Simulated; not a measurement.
## C₁₆H (charge +1): geometry relaxation (part 1 of 2)

- system: C₁₆H (defect cell, 17 atoms in the cell, total charge +1)
- method: DFT PBE-D3(BJ), scalar-relativistic, plane waves, PAW, no spin polarisation

It belongs to a series of runs on one base structure; here: end point A relaxed. Figures and captions count atoms from 1; the log counts them from 0 in places.

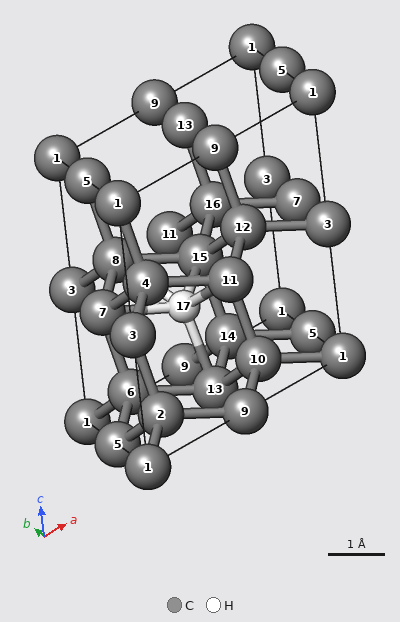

Fig. 1: The structure as given in the input (ball-and-stick view of the cell of the calculation, seen slightly off an axis; atoms are numbered from 1 in the order of the input).

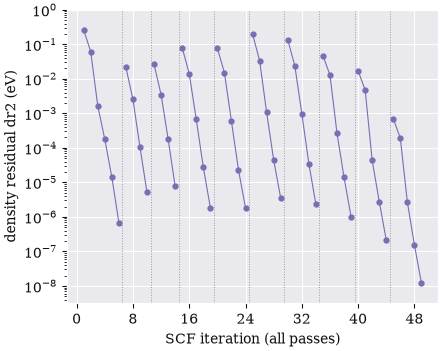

Fig. 2: Convergence of the self-consistent field: density residual dr2 against the SCF iteration. The dotted lines part the SCF passes of the relaxation: geometry steps, rejected trials and re-solves on a re-selected basis. The 10 passes take 4 to 6 iterations each, 49 in all.

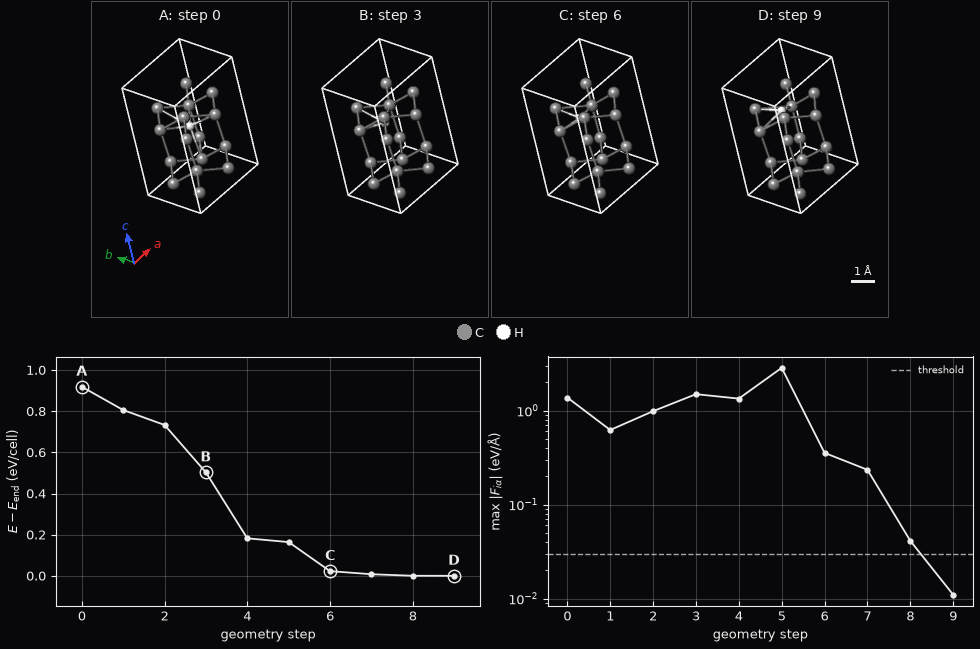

Fig. 3: Frames of the relaxation (ball-and-stick view of the cell of the calculation (origin shifted), seen slightly off an axis) above the curves, on which the letters mark them (the first geometry is step 0 here and step 1 in the log).

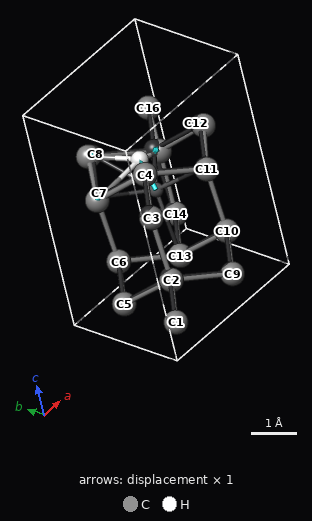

Fig. 4: Start (faint) and end (solid) with the displacements as teal arrows, at true length (ball-and-stick view of the cell of the calculation (origin shifted), seen slightly off an axis). Over 9 geometry steps the energy falls by 0.919 eV per cell of the calculation. The largest force component goes from 1.4 to 0.011 eV/Å. The largest move is that of H17, 0.79 Å. By element the largest moves are H 0.79 Å, C 0.15 Å. The cell stays as it was. Among the contacts that change: C13–H17 1.603 → 2.353 Å, C8–H17 1.690 → 1.181 Å, C11–H17 1.601 → 1.941 Å, C15–H17 1.482 → 1.182 Å. New near contacts form: C8–H17 (1.69 → 1.18 Å). Among the angles that change: C8–H17–C15 57.9° → 99.2°, C16–C15–H17 177.3° → 136.1°, C16–C7–H17 176.8° → 144.2°. (Atoms are counted from 1 in the order of the input.)

The input and output of the run follow.

## Input file
```yaml
crystal:
  lattice:
    - [0.0, 3.57, 3.57]
    - [3.57, 0.0, 3.57]
    - [3.57, 3.57, 0.0]
  atoms:
    - { symbol: C, position: [0.0, 0.0, 0.0] }
    - { symbol: C, position: [0.125, 0.125, 0.125] }
    - { symbol: C, position: [0.0, 0.0, 0.5] }
    - { symbol: C, position: [0.125, 0.125, 0.625] }
    - { symbol: C, position: [0.0, 0.5, 0.0] }
    - { symbol: C, position: [0.125, 0.625, 0.125] }
    - { symbol: C, position: [0.0, 0.5, 0.5] }
    - { symbol: C, position: [0.125, 0.625, 0.625] }
    - { symbol: C, position: [0.5, 0.0, 0.0] }
    - { symbol: C, position: [0.625, 0.125, 0.125] }
    - { symbol: C, position: [0.5, 0.0, 0.5] }
    - { symbol: C, position: [0.625, 0.125, 0.625] }
    - { symbol: C, position: [0.5, 0.5, 0.0] }
    - { symbol: C, position: [0.625, 0.625, 0.125] }
    - { symbol: C, position: [0.5, 0.5, 0.5] }
    - { symbol: C, position: [0.625, 0.625, 0.625] }
    - { symbol: H, position: [0.3644233, 0.3880066, 0.3884877] }
total_charge: 1
basis:
  ecutwfc: 420.0
kpoints:
  mp_grid: { grid: [3, 3, 3] }
hamiltonian:
  xc: pbe
  dispersion: d3bj
scf:
  occupations: { method: gaussian, width: 0.02 }
  lower_state_search: "off"
relax:
  f_tol: 0.03
  max_steps: 60
  adjacent_minimum: "off"
```

Run as:
```bash
dft run input.yaml --threads 1 --pin off --max-ram 3072MiB --backend cpu --events-out ev --progress --plain --runs-dir out
```

## Output
```
Engine: dft, x86_64-unknown-linux-gnu
Pseudopotentials: kind: paw
Pseudopotential: C, paw, valence charge 4, recommended cutoff 420 eV (normal), C.paw
Pseudopotential: H, paw, valence charge 1, recommended cutoff 420 eV (normal), H.paw
Functional definition: PBE
  parameter kappa = 0.804
  parameter beta = 0.06672455060314922
  exchange = pbe_x(kappa = kappa, mu = beta*pi^2/3)
  correlation = pbe_c(beta = beta)
Crystal: 17 atoms, lattice volume = 90.999 Å³
Basis set: ecut = 420 eV, 1807 PW (Γ), exchange–correlation on 72×72×72 points (8 copies of the dense FFT grid, shifted against one another)
Bands: 49, of which v1, the nominal top of the filled ones, is band 32 counted from 1 (31 counted from 0)
Symmetry: 1 space group operations
Space group: P1 (ITA 1), of the structure as read, at distance tolerance 4.5e-5 Å
k-points: 14 of 27 (time reversal used)
Non-local potential: C, projectors of the file, l = 0: 2, l = 1: 2, l = 2: 1
Non-local potential: H, projectors of the file, l = 0: 2, l = 1: 1
PAW form: soft (Blöchl's): semilocal exchange-correlation on the pseudo side does not see the compensation charge
PAW one-centre angular grid: C, 110 points (default); XC on 64 Gauss nodes
PAW one-centre angular grid: H, 110 points (default); XC on 64 Gauss nodes
Initial density: superposition of atomic densities (neutral atoms scaled as one to the charged cell's electrons: chi_scale 0, normalization atom), corrected by the library's trained network
Initial wavefunctions: pseudopotential atomic-orbital guess
Functional: x = pbe(κ = 0.804, μ = 0.2195149727645171), c = pbe(β = 0.06672455060314922)
SCF iter   1: F=—  HF=-4041.160766 eV  |F-HF|=—  |Δ(HF+E_count)|=         —  Δρ=1.78e-2  dr2=2.62e-1  ethr=1.77e-3  ⟨swp⟩=7.4  Hψ=3120  notcnv=0  defer=64
preconditioner: auto → Resta (q_TF=auto, 2.573 Å⁻¹)  ε∞=4.4  [insulator: Δε(μ)=0.487 eV  Ē_g=16.944 eV  σ=0.020 eV  W_gap=1.00  n_scr=26 (ndim 8)  ℏωp=31.1 eV  f_vac=0.000  D(μ)=0.00/eV (n_scr^D=0)  ε∞_Penn≈4.4]
SCF iter   2: F=—  HF=-4041.090093 eV  |F-HF|=—  |Δ(HF+E_count)|=   7.07e-2  Δρ=8.72e-3  dr2=6.13e-2  ethr=4.09e-4  ⟨swp⟩=2.0  Hψ=865  notcnv=0  defer=171
SCF iter   3: F=—  HF=-4041.071727 eV  |F-HF|=—  |Δ(HF+E_count)|=   1.84e-2  Δρ=1.26e-3  dr2=1.65e-3  ethr=9.57e-5  ⟨swp⟩=3.0  Hψ=1002  notcnv=0  defer=171
SCF iter   4: F=—  HF=-4041.071456 eV  |F-HF|=—  |Δ(HF+E_count)|=   2.72e-4  Δρ=4.75e-4  dr2=1.78e-4  ethr=2.58e-6  ⟨swp⟩=2.2  Hψ=913  notcnv=0  defer=171
SCF iter   5: F=—  HF=-4041.071454 eV  |F-HF|=—  |Δ(HF+E_count)|=   1.35e-6  Δρ=1.44e-4  dr2=1.43e-5  ethr=2.78e-7  ⟨swp⟩=2.1  Hψ=906  notcnv=0  defer=171
SCF iter   6: F=-4041.071455 eV  HF=-4041.071455 eV  |F-HF|=3.15e-8  |Δ(HF+E_count)|=   3.71e-7  Δρ=3.04e-5  dr2=6.81e-7  ethr=2.23e-8  ⟨swp⟩=4.0  Hψ=1716  notcnv=0
SCF 1 converged in 6 iterations: F = -4041.071455 eV  dr2 = 6.81e-7
  greatest PAW one-centre occupation: 0.642 electrons in one spin orbital (limit 2), on the C atom at site 7 (counted from 0), in its partial waves of l = 0
relax step   1: F+E_penalty+E_count = -4041.07145473 eV  Δ(F+E_penalty+E_count) = +0.000e0 eV  max|allowed force component| = 1.379e0 eV/Å  Δτ_max = 0.0000 Å  (6 SCF iters, dr2 threshold 2.25e-5 eV, accepted)
Initial density: handed on by an earlier stage of this run
Initial wavefunctions: those handed on with the density
iter 1 solved again at ethr=3.53e-5 eV; its pass at ethr=3.10e-3 eV (dr2=2.26e-2 eV) is discarded
SCF iter   1: F=—  HF=-4041.190247 eV  |F-HF|=—  |Δ(HF+E_count)|=         —  Δρ=4.71e-3  dr2=2.16e-2  ethr=3.53e-5  ⟨swp⟩=2.1  Hψ=1919  notcnv=0  defer=171
preconditioner: auto → Resta (q_TF=auto, 2.573 Å⁻¹)  ε∞=4.4  [insulator: Δε(μ)=0.190 eV  Ē_g=16.919 eV  σ=0.020 eV  W_gap=1.00  n_scr=26 (ndim 8)  ℏωp=31.1 eV  f_vac=0.000  D(μ)=0.00/eV (n_scr^D=0)  ε∞_Penn≈4.4]
SCF iter   2: F=—  HF=-4041.185136 eV  |F-HF|=—  |Δ(HF+E_count)|=   5.11e-3  Δρ=2.06e-3  dr2=2.54e-3  ethr=3.38e-5  ⟨swp⟩=2.2  Hψ=824  notcnv=0  defer=171
SCF iter   3: F=—  HF=-4041.184649 eV  |F-HF|=—  |Δ(HF+E_count)|=   4.87e-4  Δρ=5.07e-4  dr2=1.05e-4  ethr=3.97e-6  ⟨swp⟩=2.0  Hψ=831  notcnv=0  defer=171
SCF iter   4: F=-4041.184646 eV  HF=-4041.184646 eV  |F-HF|=8.75e-8  |Δ(HF+E_count)|=   2.59e-6  Δρ=8.92e-5  dr2=5.12e-6  ethr=1.56e-7  ⟨swp⟩=2.1  Hψ=2158  notcnv=0
SCF 2 converged in 4 iterations: F = -4041.184646 eV  dr2 = 5.12e-6
  greatest PAW one-centre occupation: 0.641 electrons in one spin orbital (limit 2), on the C atom at site 7 (counted from 0), in its partial waves of l = 0
relax step   2: F+E_penalty+E_count = -4041.18464618 eV  Δ(F+E_penalty+E_count) = -1.132e-1 eV  max|allowed force component| = 6.223e-1 eV/Å  Δτ_max = 0.0224 Å  (4 SCF iters, dr2 threshold 1.00e-4 eV, accepted)
SCF iter   1: F=—  HF=-4041.264457 eV  |F-HF|=—  |Δ(HF+E_count)|=         —  Δρ=5.20e-3  dr2=2.63e-2  ethr=8.61e-4  ⟨swp⟩=4.1  Hψ=1567  notcnv=0  defer=170
preconditioner: auto → Resta (q_TF=auto, 2.573 Å⁻¹)  ε∞=4.4  [insulator: Δε(μ)=0.365 eV  Ē_g=16.920 eV  σ=0.020 eV  W_gap=1.00  n_scr=26 (ndim 8)  ℏωp=31.1 eV  f_vac=0.000  D(μ)=0.00/eV (n_scr^D=0)  ε∞_Penn≈4.4]
SCF iter   2: F=—  HF=-4041.258140 eV  |F-HF|=—  |Δ(HF+E_count)|=   6.32e-3  Δρ=2.33e-3  dr2=3.47e-3  ethr=4.11e-5  ⟨swp⟩=2.6  Hψ=1059  notcnv=0  defer=170
SCF iter   3: F=—  HF=-4041.257270 eV  |F-HF|=—  |Δ(HF+E_count)|=   8.70e-4  Δρ=6.11e-4  dr2=1.82e-4  ethr=5.41e-6  ⟨swp⟩=2.0  Hψ=833  notcnv=0  defer=170
SCF iter   4: F=-4041.257247 eV  HF=-4041.257249 eV  |F-HF|=1.66e-6  |Δ(HF+E_count)|=   2.13e-5  Δρ=9.68e-5  dr2=7.70e-6  ethr=3.78e-8  ⟨swp⟩=3.0  Hψ=2460  notcnv=0
SCF 3 converged in 4 iterations: F = -4041.257247 eV  dr2 = 7.70e-6
  greatest PAW one-centre occupation: 0.643 electrons in one spin orbital (limit 2), on the C atom at site 15 (counted from 0), in its partial waves of l = 0
relax step   3: F+E_penalty+E_count = -4041.25724685 eV  Δ(F+E_penalty+E_count) = -7.260e-2 eV  max|allowed force component| = 9.865e-1 eV/Å  Δτ_max = 0.0696 Å  (4 SCF iters, dr2 threshold 2.42e-5 eV, accepted)
SCF iter   1: F=—  HF=-4041.509888 eV  |F-HF|=—  |Δ(HF+E_count)|=         —  Δρ=1.01e-2  dr2=7.98e-2  ethr=2.78e-3  ⟨swp⟩=3.3  Hψ=1773  notcnv=0  defer=166
preconditioner: auto → Resta (q_TF=auto, 2.573 Å⁻¹)  ε∞=4.4  [insulator: Δε(μ)=1.092 eV  Ē_g=16.938 eV  σ=0.020 eV  W_gap=1.00  n_scr=26 (ndim 8)  ℏωp=31.1 eV  f_vac=0.000  D(μ)=0.00/eV (n_scr^D=0)  ε∞_Penn≈4.4]
SCF iter   2: F=—  HF=-4041.491420 eV  |F-HF|=—  |Δ(HF+E_count)|=   1.85e-2  Δρ=4.92e-3  dr2=1.41e-2  ethr=1.25e-4  ⟨swp⟩=2.4  Hψ=1032  notcnv=0  defer=169
SCF iter   3: F=—  HF=-4041.487978 eV  |F-HF|=—  |Δ(HF+E_count)|=   3.44e-3  Δρ=1.05e-3  dr2=6.66e-4  ethr=2.21e-5  ⟨swp⟩=2.4  Hψ=914  notcnv=0  defer=169
SCF iter   4: F=—  HF=-4041.487899 eV  |F-HF|=—  |Δ(HF+E_count)|=   7.90e-5  Δρ=1.98e-4  dr2=2.78e-5  ethr=1.56e-7  ⟨swp⟩=3.0  Hψ=2425  notcnv=0
SCF iter   5: F=-4041.487900 eV  HF=-4041.487901 eV  |F-HF|=3.12e-7  |Δ(HF+E_count)|=   1.41e-6  Δρ=4.72e-5  dr2=1.84e-6  ethr=4.34e-8  ⟨swp⟩=4.0  Hψ=1719  notcnv=0
SCF 4 converged in 5 iterations: F = -4041.487900 eV  dr2 = 1.84e-6
  greatest PAW one-centre occupation: 0.646 electrons in one spin orbital (limit 2), on the C atom at site 15 (counted from 0), in its partial waves of l = 0
relax step   4: F+E_penalty+E_count = -4041.48790042 eV  Δ(F+E_penalty+E_count) = -2.307e-1 eV  max|allowed force component| = 1.497e0 eV/Å  Δτ_max = 0.1953 Å  (5 SCF iters, dr2 threshold 1.00e-4 eV, accepted)
SCF iter   1: F=—  HF=-4041.829034 eV  |F-HF|=—  |Δ(HF+E_count)|=         —  Δρ=1.17e-2  dr2=7.73e-2  ethr=1.13e-3  ⟨swp⟩=3.7  Hψ=1791  notcnv=0  defer=161
preconditioner: auto → Resta (q_TF=auto, 2.573 Å⁻¹)  ε∞=4.4  [insulator: Δε(μ)=2.019 eV  Ē_g=16.973 eV  σ=0.020 eV  W_gap=1.00  n_scr=26 (ndim 8)  ℏωp=31.1 eV  f_vac=0.000  D(μ)=0.00/eV (n_scr^D=0)  ε∞_Penn≈4.4]
SCF iter   2: F=—  HF=-4041.811883 eV  |F-HF|=—  |Δ(HF+E_count)|=   1.72e-2  Δρ=5.79e-3  dr2=1.50e-2  ethr=1.21e-4  ⟨swp⟩=2.1  Hψ=940  notcnv=0  defer=168
SCF iter   3: F=—  HF=-4041.808212 eV  |F-HF|=—  |Δ(HF+E_count)|=   3.67e-3  Δρ=9.84e-4  dr2=5.86e-4  ethr=2.35e-5  ⟨swp⟩=2.2  Hψ=1022  notcnv=0  defer=168
SCF iter   4: F=—  HF=-4041.808116 eV  |F-HF|=—  |Δ(HF+E_count)|=   9.58e-5  Δρ=1.93e-4  dr2=2.30e-5  ethr=1.56e-7  ⟨swp⟩=3.0  Hψ=2391  notcnv=0
SCF iter   5: F=-4041.808119 eV  HF=-4041.808119 eV  |F-HF|=4.04e-7  |Δ(HF+E_count)|=   3.46e-6  Δρ=5.14e-5  dr2=1.80e-6  ethr=3.59e-8  ⟨swp⟩=4.0  Hψ=1704  notcnv=0
SCF 5 converged in 5 iterations: F = -4041.808119 eV  dr2 = 1.80e-6
relax step   5: F+E_penalty+E_count = -4041.80811907 eV  Δ(F+E_penalty+E_count) = -3.202e-1 eV  max|allowed force component| = 1.343e0 eV/Å  Δτ_max = 0.1769 Å  (5 SCF iters, dr2 threshold 1.00e-4 eV, accepted)
SCF iter   1: F=—  HF=-4041.888276 eV  |F-HF|=—  |Δ(HF+E_count)|=         —  Δρ=1.88e-2  dr2=1.98e-1  ethr=1.41e-3  ⟨swp⟩=3.8  Hψ=1880  notcnv=0  defer=125
preconditioner: auto → Resta (q_TF=auto, 2.573 Å⁻¹)  ε∞=4.3  [insulator: Δε(μ)=2.655 eV  Ē_g=17.040 eV  σ=0.020 eV  W_gap=1.00  n_scr=26 (ndim 8)  ℏωp=31.1 eV  f_vac=0.000  D(μ)=0.00/eV (n_scr^D=0)  ε∞_Penn≈4.3]
SCF iter   2: F=—  HF=-4041.836566 eV  |F-HF|=—  |Δ(HF+E_count)|=   5.17e-2  Δρ=8.69e-3  dr2=3.38e-2  ethr=3.09e-4  ⟨swp⟩=2.6  Hψ=1135  notcnv=0  defer=173
SCF iter   3: F=—  HF=-4041.826557 eV  |F-HF|=—  |Δ(HF+E_count)|=   1.00e-2  Δρ=1.53e-3  dr2=1.06e-3  ethr=5.27e-5  ⟨swp⟩=2.9  Hψ=1043  notcnv=0  defer=173
SCF iter   4: F=—  HF=-4041.826354 eV  |F-HF|=—  |Δ(HF+E_count)|=   2.02e-4  Δρ=2.74e-4  dr2=4.45e-5  ethr=1.66e-6  ⟨swp⟩=2.0  Hψ=942  notcnv=0  defer=173
SCF iter   5: F=-4041.826357 eV  HF=-4041.826358 eV  |F-HF|=4.35e-7  |Δ(HF+E_count)|=   3.67e-6  Δρ=7.04e-5  dr2=3.50e-6  ethr=6.96e-8  ⟨swp⟩=4.1  Hψ=1852  notcnv=0
SCF 6 converged in 5 iterations: F = -4041.826357 eV  dr2 = 3.50e-6
  greatest PAW one-centre occupation: 0.657 electrons in one spin orbital (limit 2), on the C atom at site 7 (counted from 0), in its partial waves of l = 0
relax step   6: F+E_penalty+E_count = -4041.82635732 eV  Δ(F+E_penalty+E_count) = -1.824e-2 eV  max|allowed force component| = 2.853e0 eV/Å  Δτ_max = 0.1969 Å  (5 SCF iters, dr2 threshold 1.00e-4 eV, accepted)
SCF iter   1: F=—  HF=-4042.010021 eV  |F-HF|=—  |Δ(HF+E_count)|=         —  Δρ=1.53e-2  dr2=1.35e-1  ethr=1.34e-3  ⟨swp⟩=4.2  Hψ=1645  notcnv=0  defer=156
preconditioner: auto → Resta (q_TF=auto, 2.573 Å⁻¹)  ε∞=4.3  [insulator: Δε(μ)=2.816 eV  Ē_g=17.021 eV  σ=0.020 eV  W_gap=1.00  n_scr=26 (ndim 8)  ℏωp=31.1 eV  f_vac=0.000  D(μ)=0.00/eV (n_scr^D=0)  ε∞_Penn≈4.3]
SCF iter   2: F=—  HF=-4041.975188 eV  |F-HF|=—  |Δ(HF+E_count)|=   3.48e-2  Δρ=7.23e-3  dr2=2.43e-2  ethr=2.11e-4  ⟨swp⟩=2.0  Hψ=882  notcnv=0  defer=170
SCF iter   3: F=—  HF=-4041.967792 eV  |F-HF|=—  |Δ(HF+E_count)|=   7.40e-3  Δρ=1.39e-3  dr2=9.87e-4  ethr=3.80e-5  ⟨swp⟩=2.4  Hψ=949  notcnv=0  defer=170
SCF iter   4: F=—  HF=-4041.967600 eV  |F-HF|=—  |Δ(HF+E_count)|=   1.91e-4  Δρ=2.56e-4  dr2=3.49e-5  ethr=1.54e-6  ⟨swp⟩=2.0  Hψ=961  notcnv=0  defer=170
SCF iter   5: F=-4041.967600 eV  HF=-4041.967600 eV  |F-HF|=6.45e-7  |Δ(HF+E_count)|=   1.20e-7  Δρ=5.52e-5  dr2=2.29e-6  ethr=5.45e-8  ⟨swp⟩=4.0  Hψ=1849  notcnv=0
SCF 7 converged in 5 iterations: F = -4041.967600 eV  dr2 = 2.29e-6
  greatest PAW one-centre occupation: 0.654 electrons in one spin orbital (limit 2), on the C atom at site 7 (counted from 0), in its partial waves of l = 0
relax step   7: F+E_penalty+E_count = -4041.96759970 eV  Δ(F+E_penalty+E_count) = -1.412e-1 eV  max|allowed force component| = 3.551e-1 eV/Å  Δτ_max = 0.1168 Å  (5 SCF iters, dr2 threshold 1.00e-4 eV, accepted)
iter 1 solved again at ethr=7.47e-5 eV; its pass at ethr=3.10e-3 eV (dr2=4.78e-2 eV) is discarded
SCF iter   1: F=—  HF=-4041.989447 eV  |F-HF|=—  |Δ(HF+E_count)|=         —  Δρ=1.10e-2  dr2=4.72e-2  ethr=7.47e-5  ⟨swp⟩=2.0  Hψ=2593  notcnv=0  defer=168
preconditioner: auto → Resta (q_TF=auto, 2.573 Å⁻¹)  ε∞=4.3  [insulator: Δε(μ)=2.481 eV  Ē_g=17.025 eV  σ=0.020 eV  W_gap=1.00  n_scr=26 (ndim 8)  ℏωp=31.1 eV  f_vac=0.000  D(μ)=0.00/eV (n_scr^D=0)  ε∞_Penn≈4.3]
SCF iter   2: F=—  HF=-4041.984112 eV  |F-HF|=—  |Δ(HF+E_count)|=   5.33e-3  Δρ=5.94e-3  dr2=1.28e-2  ethr=7.38e-5  ⟨swp⟩=2.0  Hψ=588  notcnv=0  defer=168
SCF iter   3: F=—  HF=-4041.982594 eV  |F-HF|=—  |Δ(HF+E_count)|=   1.52e-3  Δρ=5.89e-4  dr2=2.65e-4  ethr=1.99e-5  ⟨swp⟩=2.0  Hψ=1033  notcnv=0  defer=168
SCF iter   4: F=—  HF=-4041.982541 eV  |F-HF|=—  |Δ(HF+E_count)|=   5.26e-5  Δρ=1.51e-4  dr2=1.39e-5  ethr=4.15e-7  ⟨swp⟩=2.1  Hψ=862  notcnv=0  defer=168
SCF iter   5: F=-4041.982545 eV  HF=-4041.982545 eV  |F-HF|=2.75e-7  |Δ(HF+E_count)|=   3.95e-6  Δρ=4.04e-5  dr2=1.01e-6  ethr=1.23e-8  ⟨swp⟩=4.1  Hψ=1943  notcnv=0
SCF 8 converged in 5 iterations: F = -4041.982545 eV  dr2 = 1.01e-6
  greatest PAW one-centre occupation: 0.656 electrons in one spin orbital (limit 2), on the C atom at site 7 (counted from 0), in its partial waves of l = 0
relax step   8: F+E_penalty+E_count = -4041.98254510 eV  Δ(F+E_penalty+E_count) = -1.495e-2 eV  max|allowed force component| = 2.347e-1 eV/Å  Δτ_max = 0.2000 Å  (5 SCF iters, dr2 threshold 7.88e-6 eV, accepted)
```

The PBE-D3(BJ) relaxation behind this (17 atoms in its input) took 28 s on one thread of Intel Xeon Platinum 8488C (Sapphire Rapids), with a peak memory of 0.37 GiB. The host was shared, so the time is rough. The program was a development build.
